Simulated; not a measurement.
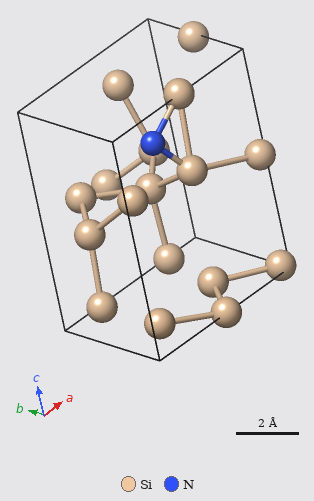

Starting frame of a dynamics run of Si with an interstitial N (17 atoms in the cell). It starts from the last geometry of an earlier run, with fresh velocities. A ball-and-stick model of the reduced simulation cell, seen slightly off an axis. Bonds to atoms that aren't drawn are left out. Lengths and directions refer to the drawn axes.

Computed with DFT PBE-D3(BJ), scalar-relativistic, plane waves, PAW.

The input:
```yaml
accuracy: low
crystal:
  lattice:
    - [0.0, 5.43, 5.43]
    - [5.43, 0.0, 5.43]
    - [5.43, 5.43, 0.0]
  atoms:
    - { symbol: Si, position: [-0.03614568, 0.04153885, 0.01888334] }
    - { symbol: Si, position: [0.13590902, 0.14111747, 0.09307822] }
    - { symbol: Si, position: [-0.02160303, 0.02740371, 0.52103209] }
    - { symbol: Si, position: [0.13091432, 0.13618105, 0.6571757] }
    - { symbol: Si, position: [-0.01182412, 0.50929667, -0.00999549] }
    - { symbol: Si, position: [0.07624244, 0.65258896, 0.12374991] }
    - { symbol: Si, position: [0.01479768, 0.50885493, 0.50071036] }
    - { symbol: Si, position: [0.10871499, 0.67990799, 0.60573958] }
    - { symbol: Si, position: [0.5172896, 0.01006042, -0.00066074] }
    - { symbol: Si, position: [0.58881017, 0.20778381, 0.08037764] }
    - { symbol: Si, position: [0.48163541, -0.00842244, 0.46272208] }
    - { symbol: Si, position: [0.57010006, 0.14031316, 0.6076679] }
    - { symbol: Si, position: [0.45367669, 0.57017396, -0.01202121] }
    - { symbol: Si, position: [0.5959265, 0.6620742, 0.1217662] }
    - { symbol: Si, position: [0.48430367, 0.5085058, 0.51117651] }
    - { symbol: Si, position: [0.64233628, 0.64393853, 0.59984511] }
    - { symbol: "N", position: [0.33950296, 0.12439562, 0.83287094], spin: 1.0 }
magnetization:
  spin_polarized: true
basis:
  ecutwfc: 420.0
kpoints:
  mp_grid: { grid: [2, 2, 2] }
hamiltonian:
  xc: pbe
  dispersion: d3bj
scf:
  occupations: { method: fermi_dirac, width: 0.05 }
  lower_state_search: "off"
md:
  timestep: 1
  n_steps: 110
  ensemble: nve
  temperature: 1680.0
  initial_velocities: maxwell_boltzmann
  seed: 701962
```

Run as
```bash
dft run input.yaml --threads 1 --pin off --max-ram 3072MiB --backend cpu --events-out ev --progress --plain --runs-dir out
```

What does the trajectory do?

Answer. Over the second half the temperature averages 1192 K (spread ±234 K). The potential energy in the second half lies on average 59.4 meV per atom above the first frame. In the second half of the run the atoms are, in the root-mean-square, this far from where they began (common drift taken out): N 0.97 Å, Si 0.52 Å. The run lasts only 110 fs, too short to tell vibration from diffusion.

Along the run (each row but the first and the last is the mean over the interval that it begins):

| time (fs) | potential energy (meV/atom) | T (K) |
| --- | --- | --- |
| 0.0 | 0.0 | 1680 |
| 13.0 | 54.9 | 1230 |
| 26.0 | 35.2 | 1390 |
| 39.0 | 29.2 | 1441 |
| 52.0 | 31.4 | 1422 |
| 65.0 | 77.3 | 1045 |
| 78.0 | 90.7 | 935 |
| 91.0 | 34.6 | 1396 |
| 104.0 | 46.5 | 1298 |

The paths of the atoms:

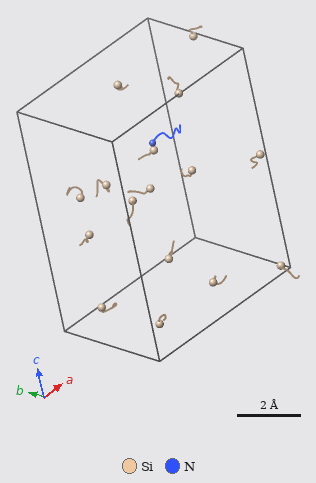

Limits of the set-up: the k-point mesh may be coarse for a cell with partly filled bands; the program's low-accuracy preset was used; the periodic images lie only 7.7 Å apart, so the values are limited by the cell's size.

Cost: 35 min on 1 thread of Arm Neoverse V1, on a shared host, peak memory 0.72 GiB.
